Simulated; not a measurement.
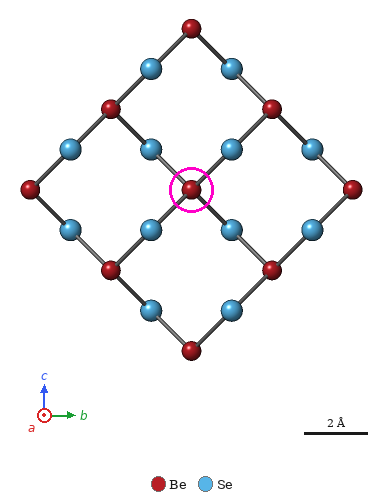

Perfect BeSe. The picture is a ball-and-stick view of the atoms within 5.4 Å of one point, in a slice 5.0 Å thick across the line of sight, seen along the a axis.

Computed with an electronic-structure code, DFT, PBEsol, PAW, plane waves. Settings: plane-wave cutoff 420 eV; k-point mesh 1 × 1 × 1; mesh shifted by (0.25, 0.25, 0.25); no spin polarisation. Fermi-Dirac smearing of 0.01 eV. A uniform background neutralises the charged cell. The axes drawn are those of the host's conventional cell.

A beryllium atom is replaced by sodium at the ringed place, in charge state −1. The supercell has 64 sites, and the atoms are relaxed at the host's cell.

**How do the neighbours respond?**

In the host the Be atom has 4 Se at 2.22 Å; the Na atom ends with 4 Se at 2.53 to 2.54 Å. Of the host's atoms, a selenium atom moves furthest from its site, by 0.32 Å.

The relaxed defect, seen from the same direction:

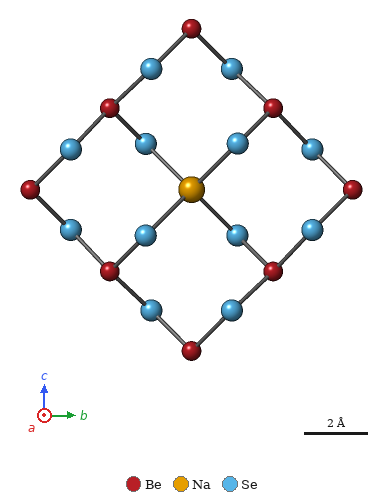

Limits of the set-up: the cell is charged, on a uniform background, and energies carry no finite-size correction.

Run time: the PBEsol relaxation behind this (64 atoms in its input) took 4.9 s on one NVIDIA GB200 GPU, with 8 threads of Arm Neoverse V2. Launch command: `dft run in.yaml --threads 8 --pin off --max-ram 118750MiB --runs-dir r --events-out ev --progress --plain --backend cuda --devices 0, --max-vram 170GiB`. The machine was shared with other jobs. The program was a development build.
